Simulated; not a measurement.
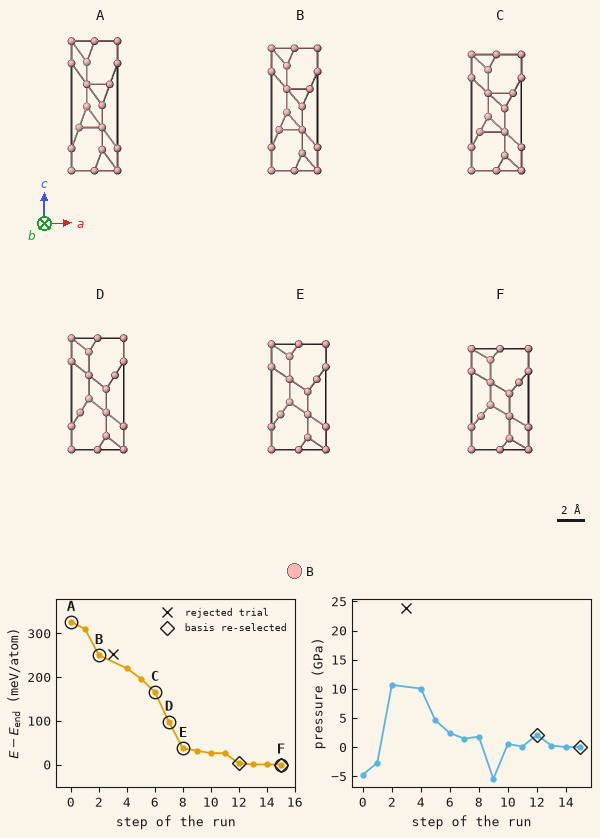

Frames of a relaxation of crystalline B (a generated structure, set up in R-3m) (coarse preliminary run), marked on the history of the run. Style: ball-and-stick. Shown: the conventional cell (3 times the calculation's cell), along the b axis. Lengths and directions refer to the drawn axes.

Level of theory: DFT PBE, scalar-relativistic, plane waves, PAW.

The input:
```yaml
crystal:
  lattice:
    - [1.98406347, 1.14549958, 3.22953353]
    - [-1.98406347, 1.14549958, 3.22953353]
    - [0.0, -2.29099916, 3.22953353]
  atoms:
    - { symbol: B, position: [0.5, 0.5, 0.0] }
    - { symbol: B, position: [0.0, 0.5, 0.5] }
    - { symbol: B, position: [0.5, 0.0, 0.5] }
    - { symbol: B, position: [0.17118321, 0.17118321, 0.17118321] }
    - { symbol: B, position: [0.82881679, 0.82881679, 0.82881679] }
    - { symbol: B, position: [0.0, 0.0, 0.0] }
basis:
  ecutwfc: 420
kpoints:
  mp_grid: { grid: [6, 6, 6] }
hamiltonian:
  xc: pbe
scf:
  occupations: { method: gaussian, width: 0.1 }
  lower_state_search: "off"
output:
  forces: true
  stress: true
  eigenvalues: true
relax:
  adjacent_minimum: "off"
  f_tol: 0.04
  max_steps: 70
  cell: { stress_tol: 0.4 }
```

Command:
```bash
dft run input.yaml --threads 1 --pin off --max-ram 2560MiB --backend cpu --events-out ev --progress --plain --runs-dir out
```

### What happens along the run?

The largest moves relative to the cell, 0.39 Å, are those of B4 and B5. B4 goes along +c. The volume changes by +19.5 %, with a = b 3.968 → 4.917 Å (+23.9 %), c 9.689 → 7.544 Å (−22.1 %). Some distances before and after: B4–B5 2.293 → 2.963 Å, B1–B2 1.984 → 2.458 Å, B1–B4 1.944 → 1.645 Å, B4–B6 1.659 → 1.682 Å. Among the angles between lasting bonds that change: B1–B4–B2 61.4° → 96.7°, B1–B4–B6 143.9° → 120.4°. The space group stays R-3m (No. 166). The energy falls by 326 meV per atom in 12 accepted moves (15 points after the start). Largest force component: 1.5 eV/Å at the start, 0.00032 eV/Å at the end. Pressure: −4.71 GPa at the start and 0.03 GPa at the end. The line search rejected the trial step at point 3 of the run, counted from 0. At 2 points the geometry stayed and the basis and grid were re-selected for the new cell (energy shift of 23.3 meV per atom at most each time). Energy changes below include the shifts from bases selected anew. From step 0 to 2: B atoms move most (0.18 Å), volume −5.3 %, energy −75.9 meV per atom. From step 2 to 6: B atoms move most (0.10 Å), volume +11.5 %, energy −84.3 meV per atom. From step 6 to 7: B atoms move most (0.07 Å), volume +4.9 %, energy −68.1 meV per atom. From step 7 to 8: B atoms move most (0.06 Å), volume +2.9 %, energy −60.3 meV per atom. From step 8 to 15: B atoms move most (0.05 Å), volume +4.8 %, energy −37.8 meV per atom.

```csv
step,"E − E(0), meV/atom","largest force component, eV/Å","pressure, GPa","volume, Å³/atom",note
0,0.00,1.4799,-4.71,7.340,
1,-15.73,1.2178,-2.66,7.243,
2,-75.92,0.0351,10.69,6.954,
3,-72.54,2.0298,23.94,7.007,rejected
4,-106.11,0.1164,10.07,7.112,
5,-129.48,0.0158,4.61,7.415,
6,-160.18,0.4105,2.43,7.750,
7,-228.30,0.2701,1.48,8.130,
8,-288.59,0.1984,1.81,8.370,
9,-294.55,0.0089,-5.43,8.879,
10,-299.96,0.0104,0.56,8.578,
11,-300.11,0.0204,0.12,8.584,
12,-323.37,0.0117,2.12,8.584,"same geometry, new basis"
13,-325.96,0.0063,0.29,8.747,
14,-325.99,0.0006,0.03,8.775,
15,-326.38,0.0003,0.03,8.775,"same geometry, new basis"
```

The PBE cell relaxation behind this (6 atoms in its input) took 45 s (wall time) on one thread of Intel Xeon at 2.5 GHz (Skylake/Cascade Lake), with a peak memory of 0.34 GiB. The host was shared, and the program was a development build.
